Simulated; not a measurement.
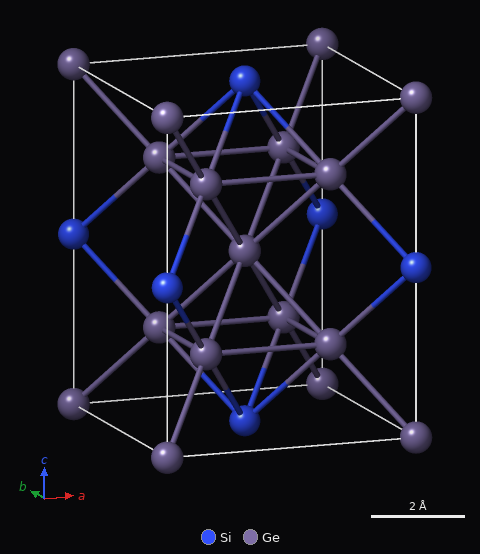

Ball-and-stick drawing of the structure, looking slightly off an axis. Thin lines show the conventional unit cell, with boundary atoms drawn in all their periodic places. Cell: a = 5.76 Å, b = 5.76 Å, c = 7.54 Å, α = 90.00°, β = 90.00°, γ = 90.00°.

The starting point was a random cell made by a generator, so it need not be a real form of the compound. Earlier steps of the study, as a rule a relaxation of our own, may have changed the cell and positions, so they can lie some per cent off the listed ones. The program was used for an electronic-structure calculation on it.

**What is this?**

Formula: SiGe$_{5}$. It takes space group I4/mmm (No. 139) on a body-centred tetragonal lattice. The cell comprises 2 formula units: 2 Si, 10 Ge. Si is coordinated by eight Ge in a distorted cubic arrangement at about 2.8 Å. Ge takes two kinds of site: 8f with six Ge and two Si in a distorted cubic arrangement (about 2.8 to 2.9 Å to Ge, 2.8 Å to Si); 2a with eight Ge in a distorted cubic arrangement at about 2.8 Å. The bonds build a three-dimensional framework.

The calculation used an electronic-structure code, DFT PBE, scalar-relativistic, plane waves, PAW, with 420 eV cutoff, k-points about 0.15 Å⁻¹ apart, Gaussian smearing of 0.1 eV, no spin polarisation.

**How large a gap does the method give, if there is one?**

No gap: in this calculation bands cross the Fermi level.

**What are the atomic charges by Bader's partition?**

Si -0.03 e; Ge -0.04 to +0.02 e.

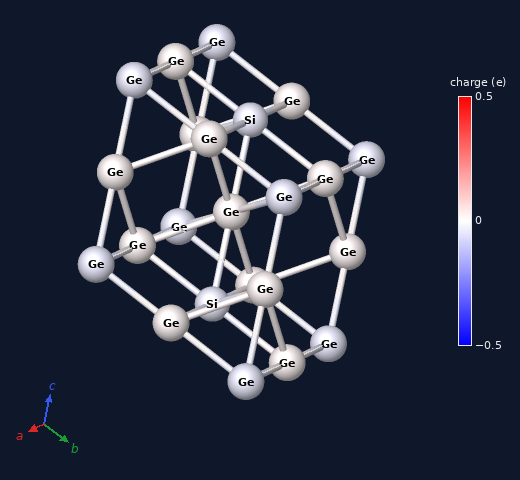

The atoms coloured by those charges. The run's cell of 6 atoms is drawn, so axes and origin can differ from the first picture.

**Is this an equilibrium geometry for the method given?**

Yes. All forces vanish to within 0.01 eV/Å. The pressure is 0.0 GPa, close to zero.

The PBE single point behind this (6 atoms in its input) took 2.5 min of wall time on one thread of Arm Neoverse V1, with a peak memory of 0.89 GiB. Launch command: `dft run input.yaml --threads 1 --pin off --max-ram 2560MiB --backend cpu --events-out ev --progress --plain --runs-dir out`. The host was shared, so the time is rough. The program was a development build.
